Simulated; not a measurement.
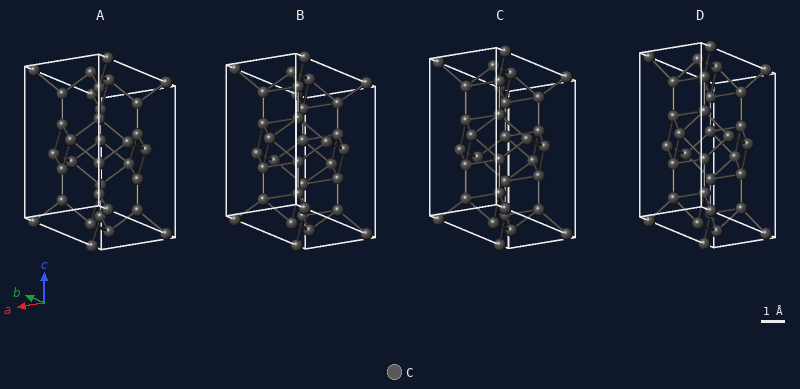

4 geometries from one relaxation of solid C (a generated structure, set up in Fmmm) (coarse preliminary run), in shuffled order. Style: ball-and-stick. Shown: the conventional cell (4 times the calculation's cell), from a free direction. Lengths and directions refer to the drawn axes.

Level of theory: DFT PBE, scalar-relativistic, plane waves, PAW. (plane-wave cutoff 420 eV; k-point mesh 6 × 6 × 6; occupations gaussian; smearing width 0.1 eV; no spin polarisation; cell and atoms relaxed; force threshold 0.04 eV/Å; at most 70 steps)

> Put them in the order of the run, from the start to the converged end.

D, C, B, A. They are steps 0, 2, 3, 13, at +3.459 eV per cell of the calculation, +1.088 eV per cell of the calculation, +0.455 eV per cell of the calculation relative to the last. After 10 accepted moves (13 points after the start) the energy has fallen by 3.459 eV per cell of the calculation. Largest force component: 7.3 eV/Å at the start, 0.0018 eV/Å at the end. The pressure goes from 48.92 to 0.02 GPa. The SCF was repeated 3 times at an unchanged geometry on a basis and grid sized afresh for the cell, which shifted the energy by 0.149 eV per cell of the calculation at most. The largest moves relative to the cell, 0.050 Å, are those of C atoms. The volume changes by +14.8 %, with a 3.207 → 3.849 Å (+20.0 %), b 6.126 → 6.340 Å (+3.5 %), c 7.485 → 6.915 Å (−7.6 %). Among the contacts that change: C–C 1.603 → 1.925 Å, C–C 1.559 → 1.419 Å, C–C 1.549 → 1.628 Å, C–C 1.559 → 1.514 Å. Among the angles between lasting bonds that change: C–C–C 90.4° → 102.5°, C–C–C 89.6° → 77.5°, C–C–C 62.3° → 72.5°. The space group stays Fmmm (No. 69). The run took 25 s on 1 thread of Arm Neoverse V2, on a shared host, peak memory 0.31 GiB.
